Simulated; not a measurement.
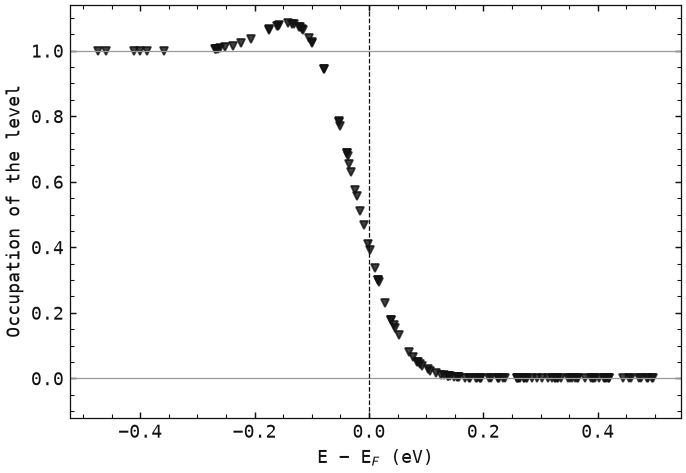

Occupations of the one-electron levels of the k mesh against their energy, from a run on TaRu, space group Pm-3m (No. 221), 2 atoms in the cell, with the program.

Question: Which smearing scheme was used (Fermi-Dirac, Gaussian, Methfessel-Paxton or cold), and about what width?

Answer: cold (Marzari-Vanderbilt) smearing with a width of 0.1 eV. The occupations overshoot 1 below the Fermi level (up to 1.08) but never turn negative, and they are not symmetric about it.

Timing: the run behind this (2 atoms in its input) took 32 s of wall time on one thread of Arm Neoverse V1. The host was shared with other jobs. The program was a development build.
